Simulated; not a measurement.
**Ca on Pt(111): change of the work function**

How does one ordered layer of Ca (hcp site) change the work function of Pt(111), and what dipole does each adsorbate carry?

Main program and level: unnamed code; plane-wave DFT, PBE, built-in PAW, in the first sound run; inputs show where later runs differ.

### 1. The structure

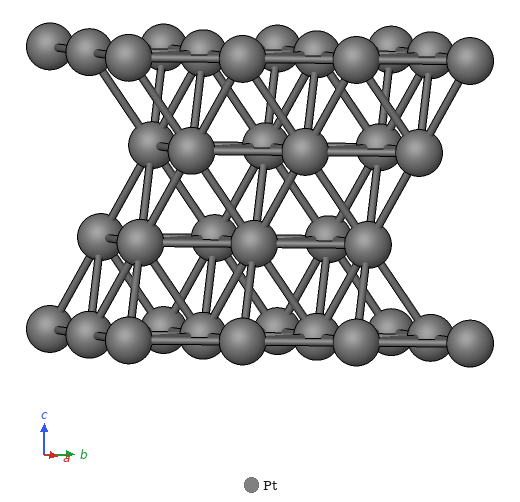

Start, viewed from the side, with the c axis up; platinum grey. 2×3×1 cells are drawn. Some periodic images of atoms are drawn too.

The cell holds 4 atoms: 4 Pt. Cell: a = 2.772 Å, b = 2.772 Å, c = 24.790 Å, α = 90.0°, β = 90.0°, γ = 60.0°. Vacuum lies along c.

### 2. The clean slab

The bare slab comes first, as the zero from which every change is counted. The two lowest layers are held at bulk places and the upper ones relax. The dipole correction removes the false field that a one-sided slab makes across the periodic vacuum, so each face gets a flat vacuum level of its own.

The input, input.yaml:

```yaml
crystal:
  lattice:
    - [2.7718585823, 0.0, 0.0]
    - [1.3859292911, 2.4004999479, 0.0]
    - [0.0, 0.0, 24.7896391657]
  atoms:
    - { symbol: Pt, position: [0.0, 0.0, 0.3630549013] }
    - { symbol: Pt, position: [0.3333333333, 0.3333333333, 0.4543516338] }
    - { symbol: Pt, position: [0.6666666667, 0.6666666667, 0.5456483662] }
    - { symbol: Pt, position: [0.0, 0.0, 0.6369450987] }
kpoints:
  mp_grid: { grid: [12, 12, 1] }
hamiltonian:
  xc: pbe
scf:
  occupations: { method: fermi_dirac, width: 0.1 }
  convergence: { dr2_threshold: 1.0e-08 }
efield:
  axis: 3
  dipole_correction: true
  ramp_position: 0.97
  ramp_width: 0.06
relax:
  f_tol: 0.02
  max_steps: 60
  constraints: [{ sites: [0, 1] }]
output:
  write_potential: true
  write_density: true
  volumetric_format: npy
```

Started as:

```bash
$ dft run input.yaml --threads 4 --pin off --max-ram 6144MiB --backend cpu --events-out ev --progress --plain --runs-dir out
```

Numbers of over 12 decimals in the logs are rounded to 6 here.

Output:

```text
Engine: dft, aarch64-unknown-linux-gnu
Pseudopotentials: kind: paw
Pseudopotential: Pt, paw, valence charge 18, recommended cutoff 420 eV (normal), Pt.paw
Functional definition: PBE
  parameter kappa = 0.804
  parameter beta = 0.066725
  exchange = pbe_x(kappa = kappa, mu = beta*pi^2/3)
  correlation = pbe_c(beta = beta)
Crystal: 4 atoms, lattice volume = 164.946 Å³
Basis set: ecut = 420 eV, 3263 PW (Γ), exchange–correlation on 40×40×360 points (8 copies of the dense FFT grid, shifted against one another)
Bands: 44, of which v1, the nominal top of the filled ones, is band 36 counted from 1 (35 counted from 0)
Symmetry: 6 space group operations
k-points: 19 of 144 (time reversal used)
Non-local potential: Pt, projectors of the file, l = 0: 3, l = 1: 2, l = 2: 2, l = 3: 1
PAW form: soft (Blöchl's): semilocal exchange-correlation on the pseudo side does not see the compensation charge
PAW one-centre angular grid: Pt, 590 points (default); XC on 64 Gauss nodes
Initial density: superposition of atomic densities (neutral atoms: chi_scale 0, normalization atom), corrected by the library's trained network
Initial wavefunctions: pseudopotential atomic-orbital guess
Functional: x = pbe(κ = 0.804, μ = 0.219515), c = pbe(β = 0.066725)
SCF iter   1: F=—  HF=-50090.991717 eV  |F-HF|=—  |Δ(HF+E_count)|=         —  Δρ=5.75e-3  dr2=3.09e-1  ethr=1.77e-3  p=-0.000 e·Å  D=-7.16e-15 V/Å  ΔV_dip=0.00 eV  dr2_dipole=3.81e-7  V_vac-E_F(+/−)=5.23/5.23 eV  ⟨swp⟩=8.8  Hψ=3876  notcnv=0  defer=3
efield: sawtooth ramp at fractional position 0.9700 (set: `efield.ramp_position`, or a place that a band, a saddle search or an elastic batch's reference lends), width 0.0600; the density the first Hamiltonian is built on has a dipole p = -0.000 e·Å; the dipole correction subtracts the counter field D = -7.16e-15 V/Å, which shifts the + side's vacuum level by +0.00 eV against the − side's; the planar-averaged density in the ramp window peaks in size at 7.4e-6 e/Å³
preconditioner: auto → LDOS  [metal: Δε(μ)=0.021 eV  Ē_g=7.789 eV  σ=0.100 eV  W_gap=0.05  n_scr=18 (ndim 8)  ℏωp=18.3 eV  f_vac=0.582  D(μ)=6.47/eV (n_scr^D=38)  β→1.0]
SCF iter   2: F=—  HF=-50090.990102 eV  |F-HF|=—  |Δ(HF+E_count)|=   1.61e-3  Δρ=3.29e-3  dr2=3.42e-2  ethr=4.29e-4  p=-0.000 e·Å  D=-9.35e-6 V/Å  ΔV_dip=0.00 eV  dr2_dipole=9.91e-8  V_vac-E_F(+/−)=5.71/5.71 eV  ⟨swp⟩=2.5  Hψ=1067  notcnv=0  defer=17
SCF iter   3: F=—  HF=-50090.987444 eV  |F-HF|=—  |Δ(HF+E_count)|=   2.66e-3  Δρ=1.41e-3  dr2=2.98e-2  ethr=4.75e-5  p=0.000 e·Å  D=7.75e-6 V/Å  ΔV_dip=-0.00 eV  dr2_dipole=2.74e-8  V_vac-E_F(+/−)=5.60/5.60 eV  ⟨swp⟩=2.6  Hψ=1528  notcnv=0  defer=17
SCF iter   4: F=—  HF=-50090.985222 eV  |F-HF|=—  |Δ(HF+E_count)|=   2.22e-3  Δρ=6.04e-4  dr2=1.66e-3  ethr=4.14e-5  p=-0.000 e·Å  D=-5.42e-7 V/Å  ΔV_dip=0.00 eV  dr2_dipole=9.16e-11  V_vac-E_F(+/−)=5.69/5.69 eV  ⟨swp⟩=2.1  Hψ=1183  notcnv=0  defer=17
SCF iter   5: F=—  HF=-50090.985125 eV  |F-HF|=—  |Δ(HF+E_count)|=   9.70e-5  Δρ=2.71e-4  dr2=8.45e-5  ethr=2.30e-6  p=-0.000 e·Å  D=-3.90e-7 V/Å  ΔV_dip=0.00 eV  dr2_dipole=9.10e-10  V_vac-E_F(+/−)=5.68/5.68 eV  ⟨swp⟩=2.7  Hψ=1289  notcnv=0  defer=17
SCF iter   6: F=—  HF=-50090.985171 eV  |F-HF|=—  |Δ(HF+E_count)|=   4.56e-5  Δρ=4.16e-5  dr2=6.87e-6  ethr=1.17e-7  p=-0.000 e·Å  D=-3.58e-7 V/Å  ΔV_dip=0.00 eV  dr2_dipole=4.46e-10  V_vac-E_F(+/−)=5.66/5.66 eV  ⟨swp⟩=2.3  Hψ=1289  notcnv=0  defer=17
SCF iter   7: F=—  HF=-50090.985173 eV  |F-HF|=—  |Δ(HF+E_count)|=   1.85e-6  Δρ=1.19e-5  dr2=1.38e-7  ethr=9.54e-9  p=-0.000 e·Å  D=-5.42e-8 V/Å  ΔV_dip=0.00 eV  dr2_dipole=9.52e-11  V_vac-E_F(+/−)=5.66/5.66 eV  ⟨swp⟩=2.1  Hψ=1237  notcnv=0  defer=15
SCF iter   8: F=-50090.985173 eV  HF=-50090.985173 eV  |F-HF|=5.49e-8  |Δ(HF+E_count)|=   2.85e-7  Δρ=3.95e-6  dr2=8.81e-9  ethr=1.39e-11  p=-0.000 e·Å  D=-3.69e-9 V/Å  ΔV_dip=0.00 eV  dr2_dipole=1.60e-11  V_vac-E_F(+/−)=5.66/5.66 eV  ⟨swp⟩=8.6  Hψ=6861  notcnv=0
SCF 1 converged in 8 iterations: F = -50090.985173 eV  dr2 = 8.81e-9
  greatest PAW one-centre occupation: 1.000 electrons in one spin orbital (limit 2), on the Pt atom at site 2 (counted from 0), in its partial waves of l = 0
relax step   1: F+E_penalty+E_count = -50090.98517332 eV  Δ(F+E_penalty+E_count) = +0.000e0 eV  max|allowed force component| = 4.882e-1 eV/Å  Δτ_max = 0.0000 Å  (8 SCF iters, accepted)
Initial density: handed on by an earlier stage of this run
Initial wavefunctions: those handed on with the density
iter 1 solved again at ethr=6.41e-4 eV; its pass at ethr=3.10e-3 eV (dr2=4.62e-1 eV) is discarded
SCF iter   1: F=—  HF=-50091.029097 eV  |F-HF|=—  |Δ(HF+E_count)|=         —  Δρ=1.16e-2  dr2=4.80e-1  ethr=6.41e-4  p=0.000 e·Å  D=2.66e-7 V/Å  ΔV_dip=-0.00 eV  dr2_dipole=1.45e-1  V_vac-E_F(+/−)=5.71/5.71 eV  ⟨swp⟩=1.3  Hψ=3370  notcnv=0  defer=8
efield: sawtooth ramp at fractional position 0.9700 (set: `efield.ramp_position`, or a place that a band, a saddle search or an elastic batch's reference lends), width 0.0600; the density the first Hamiltonian is built on has a dipole p = 0.000 e·Å; the dipole correction subtracts the counter field D = 2.66e-7 V/Å, which shifts the + side's vacuum level by -0.00 eV against the − side's; the planar-averaged density in the ramp window peaks in size at 3.0e-6 e/Å³
preconditioner: auto → LDOS  [metal: Δε(μ)=0.019 eV  Ē_g=7.721 eV  σ=0.100 eV  W_gap=0.05  n_scr=18 (ndim 8)  ℏωp=18.3 eV  f_vac=0.575  D(μ)=6.64/eV (n_scr^D=50)  β→1.0]
SCF iter   2: F=—  HF=-50091.023852 eV  |F-HF|=—  |Δ(HF+E_count)|=   5.24e-3  Δρ=5.67e-3  dr2=1.45e-1  ethr=6.41e-4  p=0.004 e·Å  D=4.87e-3 V/Å  ΔV_dip=-0.12 eV  dr2_dipole=2.41e-2  V_vac-E_F(+/−)=5.55/5.67 eV  ⟨swp⟩=2.2  Hψ=1413  notcnv=0  defer=8
SCF iter   3: F=—  HF=-50091.004026 eV  |F-HF|=—  |Δ(HF+E_count)|=   1.98e-2  Δρ=2.86e-3  dr2=4.20e-2  ethr=2.02e-4  p=-0.007 e·Å  D=-7.20e-3 V/Å  ΔV_dip=0.18 eV  dr2_dipole=8.42e-5  V_vac-E_F(+/−)=5.86/5.68 eV  ⟨swp⟩=2.5  Hψ=1442  notcnv=0  defer=8
SCF iter   4: F=—  HF=-50090.997103 eV  |F-HF|=—  |Δ(HF+E_count)|=   6.92e-3  Δρ=9.64e-4  dr2=2.01e-3  ethr=5.84e-5  p=-0.003 e·Å  D=-3.38e-3 V/Å  ΔV_dip=0.08 eV  dr2_dipole=4.64e-5  V_vac-E_F(+/−)=5.76/5.68 eV  ⟨swp⟩=2.2  Hψ=1278  notcnv=0  defer=9
SCF iter   5: F=—  HF=-50090.996566 eV  |F-HF|=—  |Δ(HF+E_count)|=   5.37e-4  Δρ=2.91e-4  dr2=3.62e-4  ethr=2.79e-6  p=-0.003 e·Å  D=-2.80e-3 V/Å  ΔV_dip=0.07 eV  dr2_dipole=2.93e-5  V_vac-E_F(+/−)=5.74/5.68 eV  ⟨swp⟩=2.4  Hψ=1502  notcnv=0  defer=14
[...]
SCF iter   5: F=—  HF=-50091.007567 eV  |F-HF|=—  |Δ(HF+E_count)|=   1.08e-4  Δρ=1.80e-4  dr2=2.14e-4  ethr=1.16e-6  p=-0.001 e·Å  D=-7.97e-4 V/Å  ΔV_dip=0.02 eV  dr2_dipole=3.83e-6  V_vac-E_F(+/−)=5.69/5.67 eV  ⟨swp⟩=3.1  Hψ=1402  notcnv=0  defer=18
SCF iter   6: F=—  HF=-50091.007565 eV  |F-HF|=—  |Δ(HF+E_count)|=   1.81e-6  Δρ=9.20e-5  dr2=5.87e-5  ethr=2.97e-7  p=-0.001 e·Å  D=-1.00e-3 V/Å  ΔV_dip=0.02 eV  dr2_dipole=6.27e-8  V_vac-E_F(+/−)=5.70/5.67 eV  ⟨swp⟩=1.1  Hψ=836  notcnv=0  defer=18
SCF iter   7: F=—  HF=-50091.007553 eV  |F-HF|=—  |Δ(HF+E_count)|=   1.18e-5  Δρ=3.49e-5  dr2=1.06e-5  ethr=8.15e-8  p=-0.001 e·Å  D=-1.10e-3 V/Å  ΔV_dip=0.03 eV  dr2_dipole=8.90e-8  V_vac-E_F(+/−)=5.70/5.67 eV  ⟨swp⟩=1.2  Hψ=849  notcnv=0  defer=18
SCF iter   8: F=—  HF=-50091.007547 eV  |F-HF|=—  |Δ(HF+E_count)|=   6.41e-6  Δρ=1.21e-5  dr2=9.31e-7  ethr=1.47e-8  p=-0.001 e·Å  D=-1.07e-3 V/Å  ΔV_dip=0.03 eV  dr2_dipole=4.31e-9  V_vac-E_F(+/−)=5.70/5.67 eV  ⟨swp⟩=1.3  Hψ=862  notcnv=0  defer=18
SCF iter   9: F=—  HF=-50091.007565 eV  |F-HF|=—  |Δ(HF+E_count)|=   1.86e-5  Δρ=4.45e-6  dr2=4.79e-8  ethr=1.29e-9  p=-0.001 e·Å  D=-1.05e-3 V/Å  ΔV_dip=0.03 eV  dr2_dipole=1.77e-11  V_vac-E_F(+/−)=5.70/5.67 eV  ⟨swp⟩=2.0  Hψ=1206  notcnv=0  defer=17
SCF iter  10: F=-50091.007565 eV  HF=-50091.007565 eV  |F-HF|=8.49e-9  |Δ(HF+E_count)|=   3.09e-8  Δρ=1.25e-6  dr2=6.34e-9  ethr=1.39e-11  p=-0.001 e·Å  D=-1.05e-3 V/Å  ΔV_dip=0.03 eV  dr2_dipole=6.37e-10  V_vac-E_F(+/−)=5.70/5.67 eV  ⟨swp⟩=10.8  Hψ=6133  notcnv=0
SCF 3 converged in 10 iterations: F = -50091.007565 eV  dr2 = 6.34e-9
relax step   3: F+E_penalty+E_count = -50091.00756550 eV  Δ(F+E_penalty+E_count) = -1.103e-2 eV  max|allowed force component| = 7.115e-2 eV/Å  Δτ_max = 0.0918 Å  (10 SCF iters, accepted)
SCF iter   1: F=—  HF=-50091.008192 eV  |F-HF|=—  |Δ(HF+E_count)|=         —  Δρ=8.74e-4  dr2=5.06e-3  ethr=8.17e-5  p=-0.001 e·Å  D=-1.05e-3 V/Å  ΔV_dip=0.03 eV  dr2_dipole=1.69e-3  V_vac-E_F(+/−)=5.70/5.68 eV  ⟨swp⟩=2.1  Hψ=1462  notcnv=0  defer=18
efield: sawtooth ramp at fractional position 0.9700 (set: `efield.ramp_position`, or a place that a band, a saddle search or an elastic batch's reference lends), width 0.0600; the density the first Hamiltonian is built on has a dipole p = -0.001 e·Å; the dipole correction subtracts the counter field D = -1.05e-3 V/Å, which shifts the + side's vacuum level by +0.03 eV against the − side's; the planar-averaged density in the ramp window peaks in size at 2.0e-6 e/Å³
preconditioner: auto → LDOS  [metal: Δε(μ)=0.023 eV  Ē_g=7.759 eV  σ=0.100 eV  W_gap=0.06  n_scr=18 (ndim 8)  ℏωp=18.3 eV  f_vac=0.578  D(μ)=6.69/eV (n_scr^D=50)  β→1.0]
SCF iter   2: F=—  HF=-50091.008116 eV  |F-HF|=—  |Δ(HF+E_count)|=   7.63e-5  Δρ=3.88e-4  dr2=1.13e-3  ethr=7.03e-6  p=-0.001 e·Å  D=-6.34e-4 V/Å  ΔV_dip=0.02 eV  dr2_dipole=3.13e-4  V_vac-E_F(+/−)=5.69/5.67 eV  ⟨swp⟩=2.1  Hψ=1263  notcnv=0  defer=18
SCF iter   3: F=—  HF=-50091.008027 eV  |F-HF|=—  |Δ(HF+E_count)|=   8.81e-5  Δρ=2.54e-4  dr2=3.19e-4  ethr=1.57e-6  p=-0.002 e·Å  D=-1.78e-3 V/Å  ΔV_dip=0.04 eV  dr2_dipole=1.14e-6  V_vac-E_F(+/−)=5.72/5.67 eV  ⟨swp⟩=2.1  Hψ=1334  notcnv=0  defer=18
SCF iter   4: F=—  HF=-50091.007979 eV  |F-HF|=—  |Δ(HF+E_count)|=   4.87e-5  Δρ=5.52e-5  dr2=1.73e-5  ethr=4.43e-7  p=-0.001 e·Å  D=-1.25e-3 V/Å  ΔV_dip=0.03 eV  dr2_dipole=8.32e-7  V_vac-E_F(+/−)=5.70/5.67 eV  ⟨swp⟩=2.6  Hψ=1384  notcnv=0  defer=18
SCF iter   5: F=—  HF=-50091.007980 eV  |F-HF|=—  |Δ(HF+E_count)|=   1.25e-6  Δρ=2.60e-5  dr2=4.55e-6  ethr=2.40e-8  p=-0.001 e·Å  D=-1.28e-3 V/Å  ΔV_dip=0.03 eV  dr2_dipole=1.21e-7  V_vac-E_F(+/−)=5.70/5.67 eV  ⟨swp⟩=2.7  Hψ=1356  notcnv=0  defer=18
SCF iter   6: F=—  HF=-50091.007983 eV  |F-HF|=—  |Δ(HF+E_count)|=   2.75e-6  Δρ=1.36e-5  dr2=1.32e-6  ethr=6.32e-9  p=-0.001 e·Å  D=-1.27e-3 V/Å  ΔV_dip=0.03 eV  dr2_dipole=2.79e-9  V_vac-E_F(+/−)=5.70/5.67 eV  ⟨swp⟩=1.2  Hψ=826  notcnv=0  defer=18
SCF iter   7: F=—  HF=-50091.007983 eV  |F-HF|=—  |Δ(HF+E_count)|=   1.03e-7  Δρ=5.23e-6  dr2=2.30e-7  ethr=1.84e-9  p=-0.001 e·Å  D=-1.26e-3 V/Å  ΔV_dip=0.03 eV  dr2_dipole=3.75e-9  V_vac-E_F(+/−)=5.70/5.67 eV  ⟨swp⟩=1.2  Hψ=830  notcnv=0  defer=18
SCF iter   8: F=—  HF=-50091.007983 eV  |F-HF|=—  |Δ(HF+E_count)|=   2.13e-8  Δρ=1.98e-6  dr2=1.77e-8  ethr=3.19e-10  p=-0.001 e·Å  D=-1.27e-3 V/Å  ΔV_dip=0.03 eV  dr2_dipole=2.49e-10  V_vac-E_F(+/−)=5.70/5.67 eV  ⟨swp⟩=1.3  Hψ=909  notcnv=0  defer=18
SCF iter   9: F=-50091.007983 eV  HF=-50091.007983 eV  |F-HF|=3.28e-9  |Δ(HF+E_count)|=   1.65e-8  Δρ=5.76e-7  dr2=7.83e-10  ethr=1.39e-11  p=-0.001 e·Å  D=-1.27e-3 V/Å  ΔV_dip=0.03 eV  dr2_dipole=4.15e-12  V_vac-E_F(+/−)=5.70/5.67 eV  ⟨swp⟩=9.9  Hψ=5738  notcnv=0
SCF 4 converged in 9 iterations: F = -50091.007983 eV  dr2 = 7.83e-10
relax step   4: F+E_penalty+E_count = -50091.00798290 eV  Δ(F+E_penalty+E_count) = -4.174e-4 eV  max|allowed force component| = 3.487e-4 eV/Å  Δτ_max = 0.0131 Å  (9 SCF iters, accepted)
NSCF: frozen V_eff on 19 k-points
the band table was solved once a step of the walk had ended and its energy, with any forces and stress, was formed, with the checks that follow a solve (4584 applications of the Hamiltonian). They found nothing against the state; the energy, forces and stress were not computed again (output.eigenvalues in the input reference)
SCF converged after 9 iterations
Free energy (F): -50091.007983 eV
Harris-Foulkes:  -50091.007983 eV  (|F-HF|=3.28e-9)
Internal energy: -50090.790083 eV  (E = F + TS)
E sigma→0 (E₀):  -50090.899033 eV
Entropy (-TS):   -0.217900 eV (-54.475 meV/atom)
Fermi energy:    4.900471 eV
Dipole field:    D = -0.001269 V/Å  (p = -0.001156 e·Å, saw-weighted, corrected)
Work function:   Φ+ = 5.7030 eV   Φ− = 5.6716 eV
Levels:          The Fermi level and band energies are counted from a zero that moves with the ramp; work functions are not
--- Per-component energies (eV) ---
  E_band       = -1818.910560
  E_kinetic    = 2546.761399
  E_local      = -123966.042925  (includes V_loc(G=0)·N_el)
  E_nonlocal   = 800.189997
  E_hartree    = 60581.101335
  E_xc         = -1044.614578
  E_vxc        = -1207.827318  (∫ρ·V_xc dr)
  E_paw        = -37816.082999  (= ΣΔE_a)
  E_vpaw       = -1154.195293  (= ΣTr[D̂ρ^β])
  E_aug_tail   = 0.000812  (compensation charges beyond the density's cutoff)
  E_efield     = 0.000001  (sawtooth field / dipole correction)
  E_vefield    = 0.003642  (∫n·V_field dr)
  E_ewald      = 48807.896875
  E_smearing   = -0.217900  (= −TS)
  E_closure    = -0.000000  (closes the sum)
  Σ components = -50091.007983   (vs F -50091.007983, Δ=0.00e0)
--- Forces (eV/Å), atoms counted from 1 ---
  atom   1  Pt    -0.00000000    -0.00000000    -0.48014120
  atom   2  Pt     0.00000000    -0.00000000     0.47992532
  atom   3  Pt    -0.00000000    -0.00000000     0.00034872
  atom   4  Pt     0.00000000     0.00000000    -0.00014185
  max |Σ_I F_I| component: 9.01e-6 eV/Å
--- Band table (eV; the first three rows and the last of 19) ---
  k-point 0: bands = [... 32 lower, 3.3721, 3.7295, 3.7295, 4.4538, 4.4538, 4.4677, 4.8736, 4.8736, ... 4 higher]
  k-point 1: bands = [... 32 lower, 3.2564, 3.5694, 3.7370, 3.8498, 4.2372, 4.4477, 4.8839, 5.4119, ... 4 higher]
  k-point 2: bands = [... 32 lower, 3.0456, 3.1540, 3.4980, 3.7132, 4.4250, 4.6025, 4.9064, 6.3631, ... 4 higher]
  k-point 18: bands = [... 32 lower, 4.2535, 4.5924, 4.6084, 4.6216, 9.8513, 9.8824, 9.8903, 10.6257, ... 4 higher]
--- Relaxed structure (4 steps of the walk, 4 accepted, 0 SCFs on fresh bases) ---
  F+E_penalty+E_count = -50091.00798290 eV   max|allowed force component| = 3.487e-4 eV/Å
  atoms:
    - { symbol: Pt, position: [0.0, 0.0, 0.363055] }
    - { symbol: Pt, position: [0.333333, 0.333333, 0.454352] }
    - { symbol: Pt, position: [0.666667, 0.666667, 0.547405] }
    - { symbol: Pt, position: [1.786073762132227e-18, -8.930368810661091e-19, 0.641619] }
```

The job ended after 28 s (4 threads of Arm Neoverse N1, shared host; peak memory 0.48 GiB).

The steps of the relaxation:

| step | energy less that of the first step (eV) | largest force component (eV/Å) |
| --- | --- | --- |
| 1 | 0.0000 | 0.4882 |
| 2 | -0.0114 | 0.3306 |
| 3 | -0.0224 | 0.0711 |
| 4 | -0.0228 | 0.0003 |

The run keeps the 6 symmetry operations that it works with, so distortions that break them were not tested.

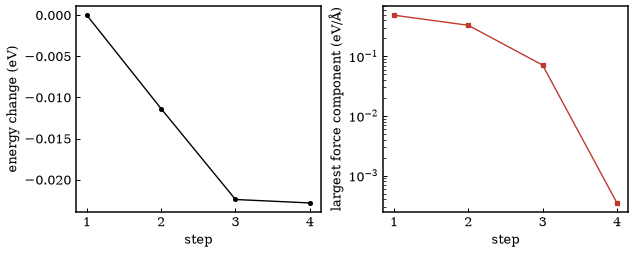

Energy and largest force along the relaxation.

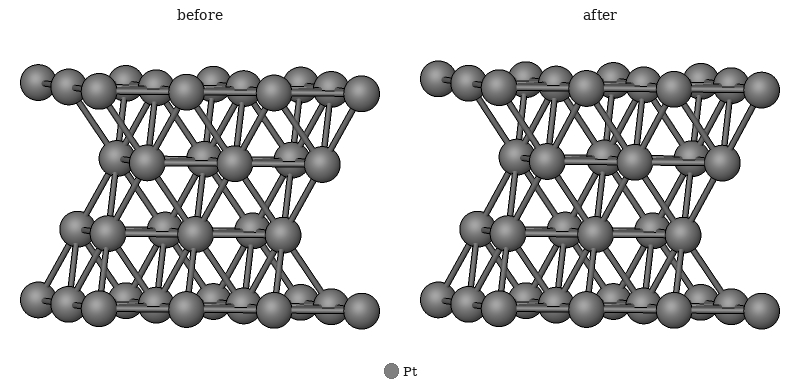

Before and after, at one scale.

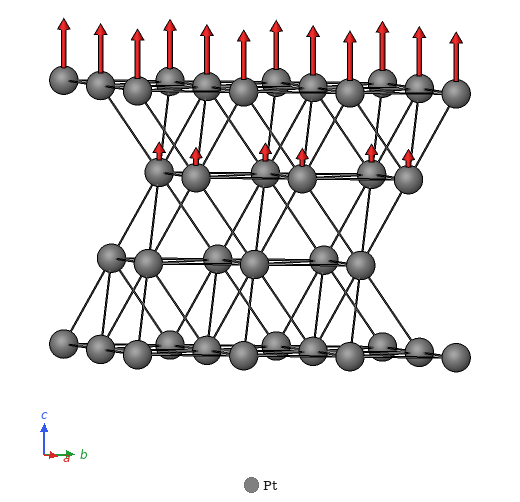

Displacements in the relaxation, exaggerated; the longest in the cell stands for 0.12 Å. 2×3×1 cells are drawn. Some periodic images of atoms are drawn too.

The atoms that moved most (Å):

| atom | dx | dy | dz | length |
| --- | --- | --- | --- | --- |
| Pt4 | 0.000 | 0.000 | 0.116 | 0.116 |
| Pt3 | 0.000 | 0.000 | 0.044 | 0.044 |

This step gave:

```
energy at zero smearing        : -50090.8990 eV
work function, upper face      : 5.703 eV
work function, lower face      : 5.672 eV
dipole along the normal        : -0.001156 e·Å
step between the vacuum levels : 0.03145 eV
```

Running mean over 2.263 Å of the planar mean; the ramp of the sawtooth is left out. The electron's electrostatic potential energy less the Fermi level by z:

| z (Å) | electron's electrostatic potential energy less the Fermi level (eV) |
| --- | --- |
| 4 | 5.67 |
| 5 | 5.67 |
| 6 | 5.61 |
| 7 | 4.60 |
| 8 | -4.97 |
| 9 | -11.6 |
| 10 | -12.1 |
| 11 | -12.2 |
| 12 | -11.8 |
| 13 | -11.9 |
| 14 | -11.8 |
| 15 | -11.2 |
| 16 | -11.3 |
| 17 | -3.69 |
| 18 | 4.90 |
| 19 | 5.66 |
| 20 | 5.70 |
| 21 | 5.70 |

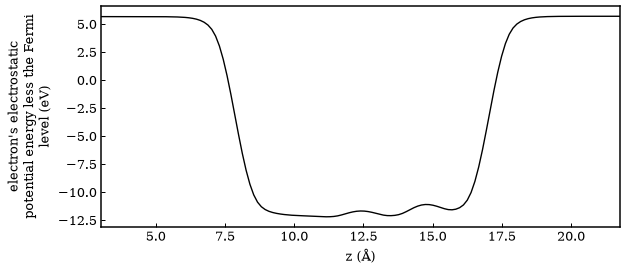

Electron's electrostatic potential energy less the Fermi level, plotted against z.

The relaxation took 4 steps and lowered the energy by 0.023 eV; the largest force on the free atoms ends at 3.5e-4 eV/Å.

The work function of the upper face is 5.70 eV.

(Continued in part 2 of 5.)

[Logs are printed without paths, hosts, clocks, repeated set-up lines and the standing remarks that a program may print on its own settings, such as how far it seeks lower states.]

[Hosts, paths, dates, database ids (printed as entryN), source tags and the programs' standing remarks are cut or masked in the printed files.]

[Maps of the electrostatic potential energy from the program leave out the sawtooth potential of an applied field or a dipole correction, so their vacuum need not be flat; planar profiles and work functions include it.]
